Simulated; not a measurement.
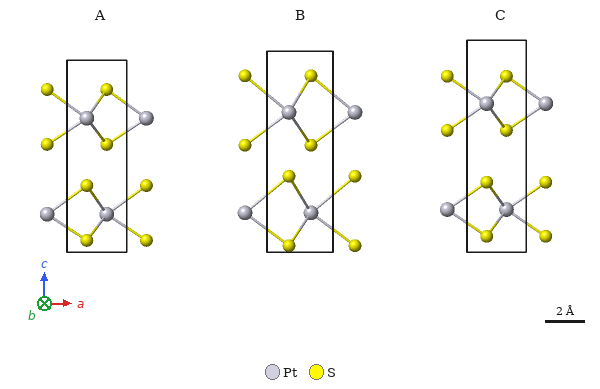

3 geometries from one relaxation of solid PtS₂ (a generated structure, set up in P6_3mc) (coarse preliminary run), in shuffled order. The picture is a ball-and-stick view of the cell of the calculation, seen along the b axis.

All numbers below come from DFT PBE, scalar-relativistic, plane waves, PAW. Set-up: plane-wave cutoff 420 eV; k-point mesh 6 × 6 × 2; occupations gaussian; smearing width 0.1 eV; no spin polarisation; cell and atoms relaxed; force threshold 0.04 eV/Å; at most 70 steps.

Q: Put them in the order of the run, from the start to the converged end.

A: B, A, C. They are steps 0, 2, 7, at +776 meV per atom, +59.0 meV per atom relative to the last. The largest moves relative to the cell, 0.52 Å, are those of S atoms. Largest moves by element: S 0.52 Å, Pt 0.06 Å. The drawn cell changes as follows: a = b 3.911 → 3.503 Å (−10.4 %), c 10.308 → 10.873 Å (+5.5 %); the volume changes by −15.4 %. Among the contacts that change: S–S 3.562 → 2.779 Å, S–S 2.763 → 3.339 Å, Pt–S 2.938 → 2.462 Å, Pt–S 2.816 → 2.446 Å. Among the angles between lasting bonds that change: S–Pt–S 76.5° → 69.0°, S–Pt–S 83.5° → 90.7°, Pt–S–Pt 83.5° → 90.7°. The space group, which depends on the tolerance, stays P6_3mc (No. 186). The energy falls by 776 meV per atom in 6 accepted moves (7 points after the start). The largest force component goes from 2 to 0.038 eV/Å. The pressure goes from −15.74 to 0.19 GPa. At 1 point the geometry stayed and the basis and grid were re-selected for the new cell (energy shift of 0.3 meV per atom at most each time). Cost: 44 s on 1 thread of Arm Neoverse V2 (shared host), peak memory 0.36 GiB.

Limits of the set-up: without a dispersion correction the spacing of layers or molecules that only dispersion holds together is unreliable.
